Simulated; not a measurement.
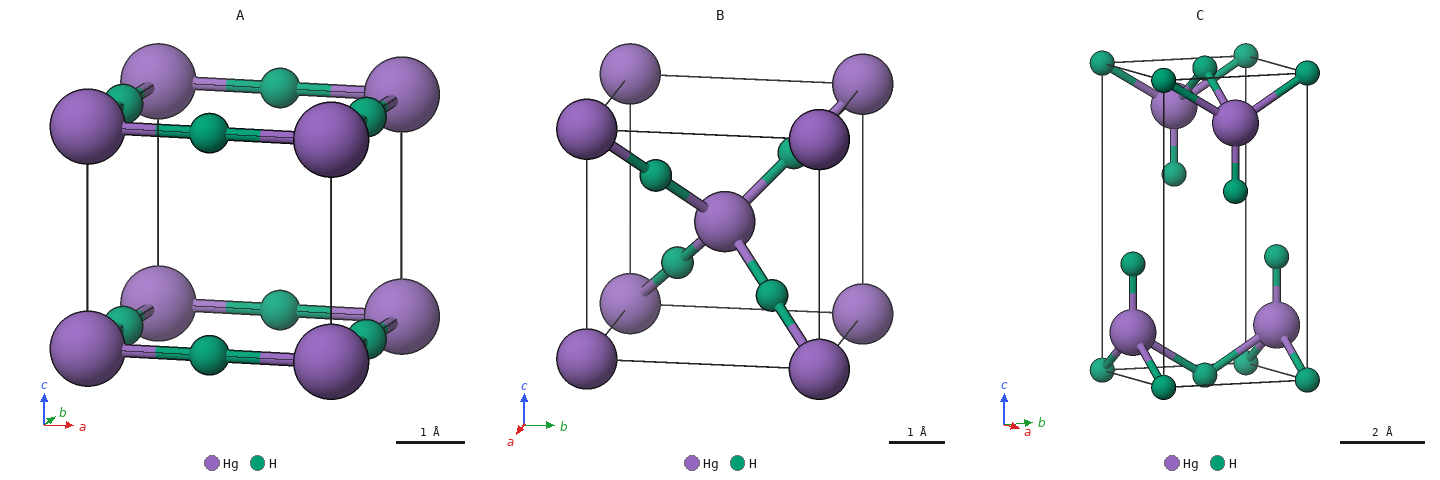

Three structures of HgH2, each relaxed to rest (conventional cells in solid outline, small ones repeated, each panel with its own scale). Method: DFT PBE, scalar-relativistic, plane waves, PAW, without spin polarisation.

What are the structures shown?

A: 3 atoms a cell on a primitive tetragonal lattice, P4/mmm; B: cuprite (Cu₂O) type, Pn-3m; C: 6 atoms a cell on a primitive tetragonal lattice, P4/nmm.

Rank them by energy, lowest first.

A, then B (+27 meV/atom) and C (+117 meV/atom), energies at zero smearing.

Collect the results in a table.

| panel | structure | E − E(lowest) (meV/atom) | volume (Å³/atom) | gap (eV) |
| --- | --- | --- | --- | --- |
| A | P4/mmm | 0 | 15.5 | metal |
| B | Pn-3m | 27 | 13.6 | metal |
| C | P4/nmm | 117 | 17.4 | metal |

Some of these may be structure types tried for this composition rather than known phases, and the most stable form need not be among them. Gaps are taken on the k-mesh, the band path or extra points of each run.

Cost: 3 timed runs behind this (PBE cell relaxation; inputs of 3 to 6 atoms) needed 10 to 91 s of wall time each, on one thread of Arm Neoverse N1 or Intel Xeon Platinum 8488C (Sapphire Rapids). The hosts were shared with other jobs. The program was a development build.
